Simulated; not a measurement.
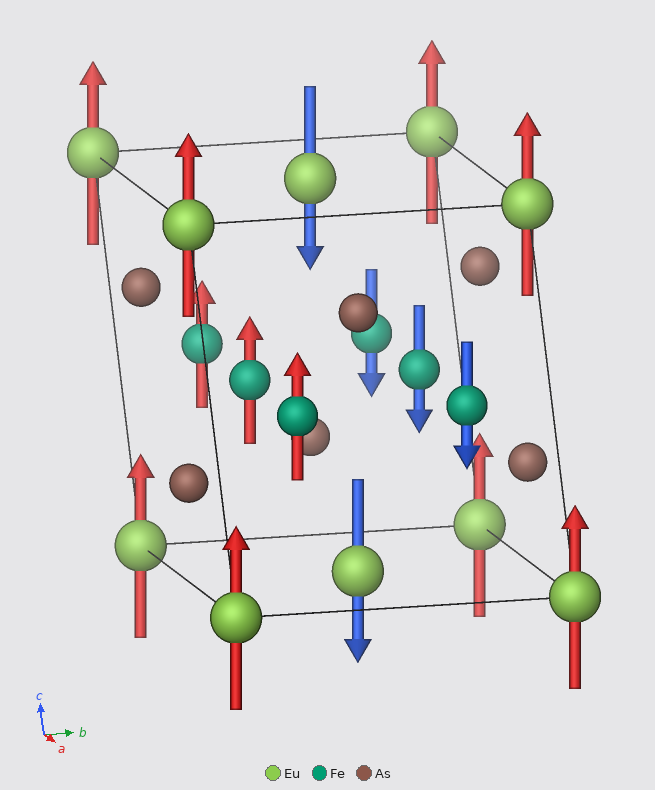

Spheres-only representation of a periodic structure, projected slightly off an axis. Atoms at the boundary of the cell (the run's own, in a reduced setting) (the box) are drawn once for each face, edge or corner they touch. Arrows are the site magnetic moments above 0.25 μB (those induced on non-metal atoms are left out); longer means larger, and red and blue are up and down (without spin-orbit coupling the axis itself is arbitrary).

This is the state reached for EuFe$_{2}$As$_{2}$. Results below were computed with DFT PBE, scalar-relativistic, plane waves, PAW; the settings were E_cut = 420 eV, k-points about 0.22 Å⁻¹ apart, Gaussian smearing of 0.05 eV, collinear spins.

What do the arrows say about the order?

Answer. Antiferromagnetic (within this cell). Site moments: 1 Eu +6.7 μB, 1 Eu −6.7 μB, 2 Fe +1.6 μB and 2 Fe −1.6 μB. The net spin moment of the whole cell is 0.0 μB.

Starting structure: a structure type known for this compound. It was relaxed at fixed volume with DFT PBE, scalar-relativistic, plane waves, PAW.

Run time: the PBE fixed-volume relaxation behind this (10 atoms in its input) took 2.2 min of wall time on 4 threads of AMD EPYC 9R45 (Zen 5), with a peak memory of 2.7 GiB. Command: `dft run input.yaml --threads 4 --pin off --max-ram 7168MiB --backend cpu --events-out ev --progress --plain --runs-dir out`. The host was shared, and the program was a development build.
